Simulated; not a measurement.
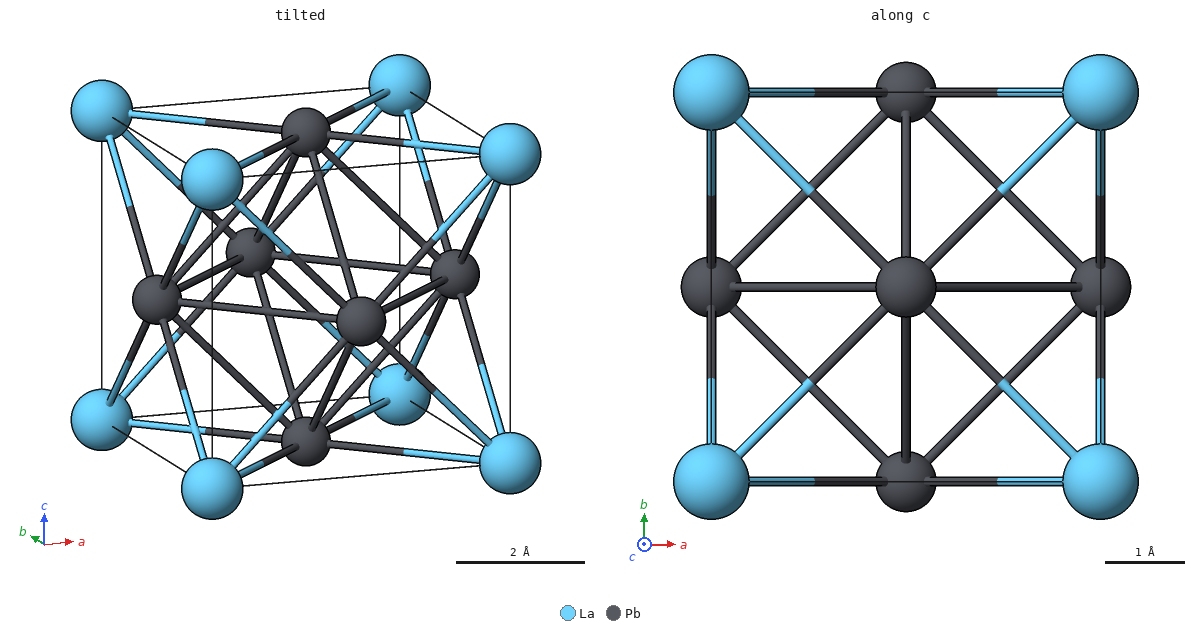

The image is a ball-and-stick drawing of a crystal, viewed slightly off an axis and along the c axis. The wireframe shows the conventional unit cell.

LaPb$_{3}$, Cu₃Au (L1₂) type, space group Pm-3m (No. 221), a = 4.978 Å, b = 4.978 Å, c = 4.978 Å, α = 90.00°, β = 90.00°, γ = 90.00°. The cell started as a structure type known for this compound. Earlier steps of the study, as a rule a relaxation of our own, may have changed the cell and positions, so they can lie some per cent off the listed ones. It was the input of a calculation with the program.

This one geometry was computed with an electronic-structure code (DFT, plane waves, PAW) at five levels of theory: PBE, PBEsol, PBE with spin-orbit coupling, LDA and r2SCAN.

Question: Which level gives the highest pressure at this volume, and what does that say about its equilibrium volume?

Answer: Highest: PBE (0.0 GPa) and PBE with spin-orbit coupling (0.0 GPa), which points to the largest equilibrium volume. Lowest, with the smallest volume: LDA (-4.4 GPa). Levels within 0.5 GPa of each other can't be told apart.

Question: How does the band gap change with the level of theory?

Answer: All levels give a metal.

Question: Collect the results in a table.

Answer:
| level | cutoff (eV) | k-mesh of the run's cell | gap (eV) | pressure (GPa) |
| --- | --- | --- | --- | --- |
| PBE | 420 | 8×8×8 | metal | 0.0 |
| PBEsol | 420 | 8×8×8 | metal | -2.8 |
| PBE with spin-orbit coupling | 420 | 8×8×8 | metal | 0.0 |
| LDA | 420 | 8×8×8 | metal | -4.4 |
| r2SCAN | 500 | 8×8×8 | metal | -0.9 |

Gaps are taken on the k-mesh, the band path or extra points of each run.

Wall times with 4 atoms in the input: LDA single point, 2.4 s; PBEsol single point, 2.5 s; r2SCAN single point, 7.2 s; PBE single point, 12 s; PBE single point with spin-orbit coupling, 24 s. They ran on 4 threads of Intel Xeon Platinum 8488C (Sapphire Rapids). Launch command: `dft run input.yaml --threads 4 --pin off --max-ram 7168MiB --backend cpu --events-out ev --progress --plain --runs-dir out`. Each time covers all that its run computed. The hosts were shared, so the times are rough. The program was a development build.
